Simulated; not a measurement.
Band-structure calculation of Eu (part 1 of 2)

Eu (4 atoms in the cell), computed with DFT, PBE, all-electron LAPW, scalar-relativistic, spin-polarised.

It belongs to a series of runs on one base structure; here: volume scaled by 0.45, LAPW. Figures and captions count atoms from 1; the log counts them from 0 in places.

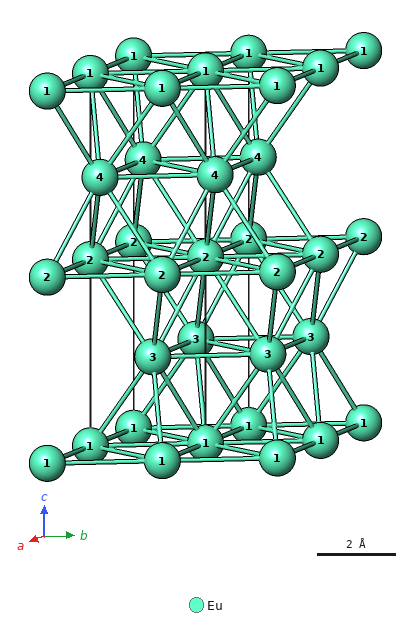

*The structure (ball-and-stick view of the cell of the calculation, repeated 2 × 2 × 1, seen slightly off an axis; atoms are numbered from 1 in the order of the input).*

### Results in brief

```csv
quantity,value
outcome,converged
space group (tolerance 0.01 Å),P6₃/mmc (194)
electrons in bands,140
free energy,−1180278.5070 eV
Fermi energy,26.122 eV
net moment of the cell,27.83 μB
integrated absolute moment,27.83 μB
pressure,42.91 GPa
electronic character,metal
largest force (length of the vector),under 0.001 eV/Å
hardware,"2 threads of Intel Xeon @ 2.90GHz (Ice Lake), 64 GiB of memory available, shared host"
wall time,3.4 min (CPU time 6 min)
peak memory,1.1 GiB
```

### Remarks

The electronic state found may not be the lowest one. The program warns: another magnetic order may lie lower. The cell is under a pressure of 43 GPa at this level, so it is not at its volume of zero pressure.

### Input
```yaml
crystal:
  lattice:
    - [2.9884843318, 0.0, 0.0]
    - [-1.4942421659, 2.5881033501, 0.0]
    - [0.0, 0.0, 9.7035726857]
  atoms:
    - { symbol: Eu, position: [0.0, 0.0, 0.0], spin: 7.0 }
    - { symbol: Eu, position: [0.0, 0.0, 0.5], spin: 7.0 }
    - { symbol: Eu, position: [0.3333333333, 0.6666666667, 0.25], spin: 7.0 }
    - { symbol: Eu, position: [0.6666666667, 0.3333333333, 0.75], spin: 7.0 }
magnetization:
  spin_polarized: true
kpoints:
  mp_grid: { grid: [10, 10, 3] }
  band_path:
    path:
      - [0.0, 0.0, 0.0]
      - [0.5, 0.0, 0.0]
      - [0.3333333333, 0.3333333333, 0.0]
      - [0.0, 0.0, 0.0]
      - [0.0, 0.0, 0.5]
      - [0.5, 0.0, 0.5]
      - [0.3333333333, 0.3333333333, 0.5]
      - [0.0, 0.0, 0.5]
      - [0.5, 0.0, 0.5]
    npoints: 8
scf:
  occupations: { method: fermi_dirac, width: 0.1 }
hamiltonian:
  xc: pbe
  pseudopotentials: { kind: all_electron, lapw: { basis_error: 0.001 } }
output:
  forces: true
  stress: true
  eigenvalues: true
  populations: true
  dos: { projected: true, de: 0.2, e_range: [-14, 8] }
```

Launched with:
```bash
dft run input.yaml --threads 2 --pin off --max-ram 6144MiB --backend cpu --events-out ev --progress --plain --runs-dir out
```

### The program's output
```
Eu: projections on atomic orbitals take those of the free atom 1s2 2s2 2p6 3s2 3p6 3d10 4s2 4p6 4d10 4f7 5s2 5p6 5d0 6s2, of charge +0.00 (hamiltonian.pseudopotentials.projection_atoms)
LAPW: plane waves up to 8.748 Å⁻¹, error target 1.0e-3 eV per atom; small_component_spin mean_spin; Eu in spheres of 1.488 Å, 35 of its electrons in bands, Dirac shells [] (how accurate: hamiltonian.pseudopotentials.lapw.basis_error, Limitations)
Engine: dft, x86_64-unknown-linux-gnu
Pseudopotentials: kind: all_electron
Pseudopotential: Eu, LAPW, valence charge 35, lapw/all_electron/scalar/gaussian/Eu, Koelling and Harmon's equation, gaussian nucleus
Functional definition: PBE
  parameter kappa = 0.804
  parameter beta = 0.06672455060314922
  exchange = pbe_x(kappa = kappa, mu = beta*pi^2/3)
  correlation = pbe_c(beta = beta)
Crystal: 4 atoms, lattice volume = 75.052 Å³
Basis set: ecut = 291.5927389594644 eV, 813 PW (Γ), exchange–correlation at level 2
Bands: 101, of which v1, the nominal top of the filled ones, is band 70 counted from 1 (69 counted from 0)
Symmetry: 24 space group operations
Space group: P63/mmc (ITA 194), of the structure as read, at distance tolerance 4.2e-5 Å
Magnetic group: BNS 194.263 (UNI 1493), of the structure as read, at distance tolerance 4.2e-5 Å
k-points: 28 of 300
Non-local potential: Eu, projectors of the file, none
Initial density: superposition of atomic densities (chi_scale 0.1, normalization cell)
Starting moments: Σ|m| = 28 μB on 4 of 4 sites
Initial wavefunctions: plane waves of lowest kinetic energy (no species holds an atomic orbital)
Functional: x = pbe(κ = 0.804, μ = 0.2195149727645171), c = pbe(β = 0.06672455060314922)
iter 1 solved again at ethr=4.71e-5 eV; its pass at ethr=1.00e-1 eV (dr2=6.59e-2 eV) is discarded
SCF iter   1: F=—  HF=-1180271.229908 eV  |F-HF|=—  |Δ(HF+E_count)|=         —  Δρ=7.43e-3 (↑7.43e-3 ↓4.40e-3)  dr2=6.63e-2  dr2_m=6.08e-3  M=27.962 μB ∫|m|=27.962 μB  β_m=0.30  ethr=4.71e-5  ⟨swp⟩=3.1  Hψ=36894  notcnv=0
Mixer restart at iter 1: flushing history
preconditioner: auto → Kerker (q_TF=auto, 3.027 Å⁻¹)  [metal: Δε(μ)=0.013 eV  Ē_g=12.634 eV  σ=0.100 eV  W_gap=0.03  n_scr=38 (ndim 8)  ℏωp=33.2 eV  f_vac=0.000  D(μ)=4.21/eV (n_scr^D=50)]
spin=Collinear: Kerker preconditioning applied to the charge; magnetization (m = ρ↑ − ρ↓) channel mixes plain (no charge-response kernel on spin).
SCF iter   2: F=—  HF=-1180274.847483 eV  |F-HF|=—  |Δ(HF+E_count)|=    3.62e0  Δρ=4.65e-3 (↑4.65e-3 ↓3.68e-3)  dr2=2.80e-2  dr2_m=4.47e-3  M=28.260 μB ∫|m|=28.261 μB  β_m=0.36  ethr=4.71e-5  ⟨swp⟩=3.0  Hψ=18865  notcnv=0
SCF iter   3: F=—  HF=-1180276.359437 eV  |F-HF|=—  |Δ(HF+E_count)|=    1.51e0  Δρ=3.37e-3 (↑3.37e-3 ↓2.61e-3)  dr2=1.38e-2  dr2_m=2.79e-3  M=28.348 μB ∫|m|=28.348 μB  β_m=0.53  ethr=2.00e-5  ⟨swp⟩=3.0  Hψ=18636  notcnv=0
SCF iter   4: F=—  HF=-1180277.830819 eV  |F-HF|=—  |Δ(HF+E_count)|=         —  Δρ=2.53e-3 (↑2.53e-3 ↓9.27e-4)  dr2=6.57e-3  dr2_m=8.93e-4  M=28.277 μB ∫|m|=28.277 μB  β_m=0.53  ethr=9.85e-6  ⟨swp⟩=3.0  Hψ=18607  notcnv=0
the basis was enlarged: its passes take 2.8 MiB over the memory plan, 2 of 2 planned eigensolver slots
SCF iter   5: F=—  HF=-1180278.054992 eV  |F-HF|=—  |Δ(HF+E_count)|=   2.24e-1  Δρ=2.28e-3 (↑2.28e-3 ↓9.36e-4)  dr2=5.07e-3  dr2_m=8.86e-4  M=28.240 μB ∫|m|=28.240 μB  β_m=0.76  ethr=4.70e-6  ⟨swp⟩=3.0  Hψ=17950  notcnv=0
SCF iter   6: F=—  HF=-1180278.256503 eV  |F-HF|=—  |Δ(HF+E_count)|=   2.02e-1  Δρ=2.23e-3 (↑2.23e-3 ↓1.02e-3)  dr2=5.53e-3  dr2_m=9.56e-4  M=28.136 μB ∫|m|=28.136 μB  β_m=0.53  ethr=3.62e-6  ⟨swp⟩=3.0  Hψ=17724  notcnv=0
SCF iter   7: F=—  HF=-1180278.380702 eV  |F-HF|=—  |Δ(HF+E_count)|=   1.24e-1  Δρ=1.17e-3 (↑1.17e-3 ↓5.70e-4)  dr2=1.83e-3  dr2_m=1.58e-4  M=28.061 μB ∫|m|=28.061 μB  β_m=0.39  ethr=3.62e-6  ⟨swp⟩=3.0  Hψ=17472  notcnv=0
SCF iter   8: F=—  HF=-1180278.499247 eV  |F-HF|=—  |Δ(HF+E_count)|=   1.19e-1  Δρ=4.74e-4 (↑4.74e-4 ↓4.49e-4)  dr2=2.67e-4  dr2_m=9.17e-5  M=27.937 μB ∫|m|=27.937 μB  β_m=0.70  ethr=1.31e-6  ⟨swp⟩=3.0  Hψ=17511  notcnv=0
SCF iter   9: F=—  HF=-1180278.505714 eV  |F-HF|=—  |Δ(HF+E_count)|=   6.47e-3  Δρ=2.95e-4 (↑2.79e-4 ↓2.95e-4)  dr2=8.86e-5  dr2_m=3.85e-5  M=27.881 μB ∫|m|=27.881 μB  β_m=0.85  ethr=1.91e-7  ⟨swp⟩=3.0  Hψ=17418  notcnv=0
iter 10 solved again at ethr=3.80e-9 eV; its pass at ethr=6.33e-8 eV (dr2=5.32e-6 eV) is discarded
SCF iter  10: F=—  HF=-1180278.506600 eV  |F-HF|=—  |Δ(HF+E_count)|=   8.85e-4  Δρ=7.47e-5 (↑7.47e-5 ↓4.71e-5)  dr2=5.32e-6  dr2_m=1.29e-6  M=27.826 μB ∫|m|=27.826 μB  β_m=0.92  ethr=3.80e-9  ⟨swp⟩=2.1  Hψ=28643  notcnv=0
SCF iter  11: F=—  HF=-1180278.506945 eV  |F-HF|=—  |Δ(HF+E_count)|=   3.45e-4  Δρ=2.05e-5 (↑1.22e-5 ↓2.05e-5)  dr2=5.45e-7  dr2_m=7.65e-8  M=27.834 μB ∫|m|=27.834 μB  β_m=0.96  ethr=3.80e-9  ⟨swp⟩=3.0  Hψ=17566  notcnv=0
SCF iter  12: F=—  HF=-1180278.506955 eV  |F-HF|=—  |Δ(HF+E_count)|=   9.79e-6  Δρ=6.18e-6 (↑4.88e-6 ↓6.18e-6)  dr2=8.23e-8  dr2_m=5.12e-9  M=27.834 μB ∫|m|=27.834 μB  β_m=0.82  ethr=3.89e-10  ⟨swp⟩=3.0  Hψ=17543  notcnv=0
SCF iter  13: F=—  HF=-1180278.506955 eV  |F-HF|=—  |Δ(HF+E_count)|=   4.51e-7  Δρ=3.64e-6 (↑3.55e-6 ↓3.64e-6)  dr2=2.43e-8  dr2_m=4.08e-9  M=27.834 μB ∫|m|=27.834 μB  β_m=0.91  ethr=5.88e-11  ⟨swp⟩=3.0  Hψ=17193  notcnv=0
SCF iter  14: F=—  HF=-1180278.506956 eV  |F-HF|=—  |Δ(HF+E_count)|=   2.41e-7  Δρ=1.50e-6 (↑1.50e-6 ↓7.52e-7)  dr2=3.12e-9  dr2_m=4.17e-10  M=27.835 μB ∫|m|=27.835 μB  β_m=0.89  ethr=2.42e-11 (applied; sched 1.73e-11)  ⟨swp⟩=3.0  Hψ=17359  notcnv=0
SCF iter  15: F=—  HF=-1180278.506956 eV  |F-HF|=—  |Δ(HF+E_count)|=   6.19e-8  Δρ=5.16e-7 (↑5.16e-7 ↓2.50e-7)  dr2=4.65e-10  dr2_m=4.83e-11  M=27.834 μB ∫|m|=27.834 μB  β_m=0.95  ethr=2.19e-11 (applied; sched 2.23e-12)  ⟨swp⟩=2.1  Hψ=16455  notcnv=0
SCF iter  16: F=-1180278.506956 eV  HF=-1180278.506956 eV  |F-HF|=1.09e-8  |Δ(HF+E_count)|=   8.85e-9  Δρ=8.21e-7 (↑8.21e-7 ↓4.44e-7)  dr2=9.58e-10  dr2_m=2.04e-10  M=27.834 μB ∫|m|=27.834 μB  ethr=2.19e-11 (applied; sched 1.00e-12)  ⟨swp⟩=2.0  Hψ=16448  notcnv=0
SCF 1 converged in 16 iterations: F = -1180278.506956 eV  dr2 = 9.58e-10
```

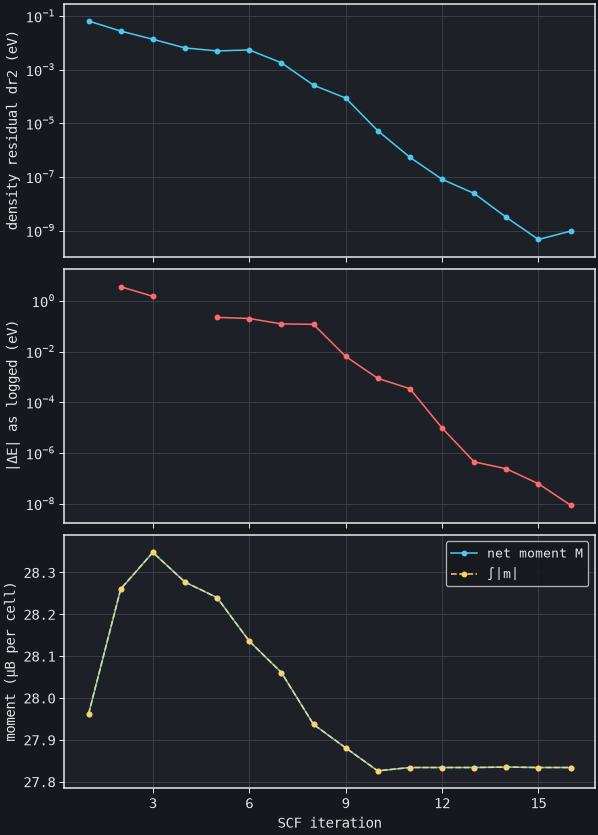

*Convergence of the self-consistent field: density residual dr2, size of the energy change and magnetic moment against the SCF iteration.*

The residual comes down, with one marked jump up, by a factor of about 2, at step 16. The net moment goes from 28.0 to 27.8 μB per cell.

```
WARN: an SCF from antiferromagnetic starting moments (-7.00, -7.00, 7.00, 7.00 Bohr magnetons, atom by atom) was not made, by what the run has read of turns of its moments that order reads lower: the deck asks for what bars it, or types moments that do (magnetization.spin_polarized, in the input reference, names some of the keys), or the run goes by scf.lower_state_search: light, the default, which as a rule tries one only behind a close that has lost an order of both signs, or on which an open d or half-filled 4f shell of a PAW file has lost a moment that was set nearer to Hund's than to what is left; or, under a Hubbard U, one that names an f shell that the input leaves bare beside given moments, or a larger moment for a shell of low spin that is given one. standard, with a start from the atoms, tries one behind each close (in a relaxation, ahead of its steps or at their end). To set out from that order, type those moments (crystal.atoms[].spin; where shells were raised to Hund's moment, beside crystal.symmetry.detect: false) under scf.lower_state_search: light. The bands of the close that named these starting moments, or of the one ahead of a search that led to it (under cold or Methfessel-Paxton smearing those of the Gaussian ahead of it) read a cost of -432.78 meV for the turn to them, carried on from a small turn
NSCF: frozen V_eff on 65 k-points
SCF converged after 16 iterations
Magnetization: 27.8344 μB (83.9172 up, 56.0828 down)
Absolute magnetization: 27.8344 μB (∫|ρ↑−ρ↓|)
Spin contamination: 0.0992 ħ² per cell (⟨S²⟩ above its minimum at these occupations)
Per-site moments (μB) at R_I (Å): [(6.834391470134246, 1.4884530797222726), (6.834391470134246, 1.4884530797222726), (6.807729983610628, 1.4884530797222726), (6.807729983610628, 1.4884530797222726)]
Free energy (F): -1180278.506956 eV
Harris-Foulkes:  -1180278.506956 eV  (|F-HF|=1.09e-8)
Internal energy: -1180278.285816 eV  (E = F + TS)
E sigma→0 (E₀):  -1180278.396386 eV
Entropy (-TS):   -0.221140 eV (-55.285 meV/atom)
Fermi energy:    26.121753 eV
--- Per-component energies (eV) ---
  E_band       = -11216.296590
  E_kinetic    = 1279585.102513
  E_xc         = -26500.110281
  E_electrostatic = -2433363.278048  (all electrons and nuclei)
  E_smearing   = -0.221140  (= −TS)
  E_closure    = 0.000000  (closes the sum)
  E_atoms      = -1180244.055729  (free atoms, spherical and without spin; not in F)
  Σ components = -1180278.506956   (vs F -1180278.506956, Δ=0.00e0)
  Basis errors (estimates in eV, not in F): energy 1.2e-4 per atom: plane waves 4.4e-5 (2.2e-5 summed), levels above the bands 2.2e-37, relativity 1.4e-7, radial functions 8.0e-5, core shells 2.9e-10; eigenvalues (radial functions only) 5.3e-6; not estimated: angular momenta, meshes, grids; target (lapw.basis_error) 1.0e-3; muffin-tin radii Eu 1.488 Å
--- Forces (eV/Å), atoms counted from 1 ---
  atom   1  Eu     0.00000000    -0.00000000     0.00000000
  atom   2  Eu     0.00000000     0.00000000    -0.00000000
  atom   3  Eu    -0.00000000     0.00000000     0.00000000
  atom   4  Eu     0.00000000    -0.00000000     0.00000000
  max |Σ_I F_I| component: 9.25e-18 eV/Å
--- Stress (GPa, compression-positive) ---
       43.162470      -0.000000       0.000000
       -0.000000      43.162470       0.000000
        0.000000       0.000000      42.413447
  P = ⅓ Tr σ = 42.9128 GPa (429.128 kbar)
```
